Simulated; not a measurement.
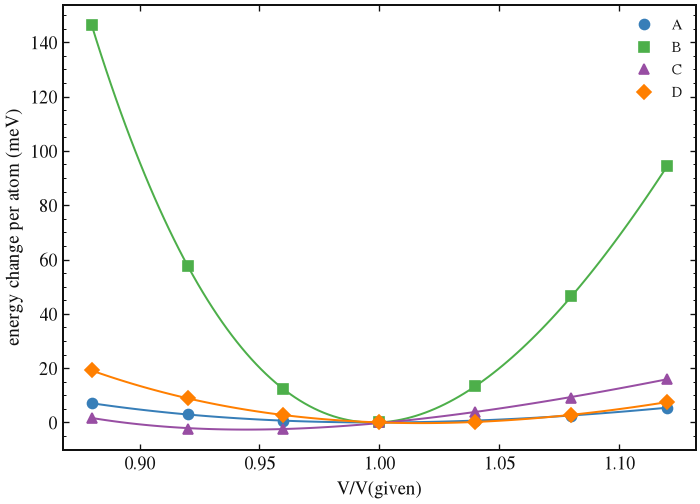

The figure shows the energy change per atom against V/V(given), with one curve for each element, for Li, Pt, Sr and Y (all in space group Fd-3m (No. 227)). The labels are replaced by letters.

How it was computed, with an electronic-structure code: plane-wave DFT, scalar-relativistic PAW made under PBE with cores redone for the functional, no dispersion; the given relaxed cell is scaled uniformly, energy at zero smearing counts from the unscaled cell, pressure at the given Fermi-Dirac smearing is positive in compression. Level: revPBE, no spin polarisation.

wave cutoff 420 eV; smearing width 0.1 eV.

Q: Which letter stands for which compound?

A: A: Li; B: Pt; C: Y; D: Sr.

Run times: 28 timed runs behind this (revPBE equation of state) took 0.79 to 3.5 s of wall time each (median 1.5 s), on 2 threads of AMD EPYC 7R43 (Zen 3) or Arm Neoverse V1 (where recorded). Some shared hosts; development build.
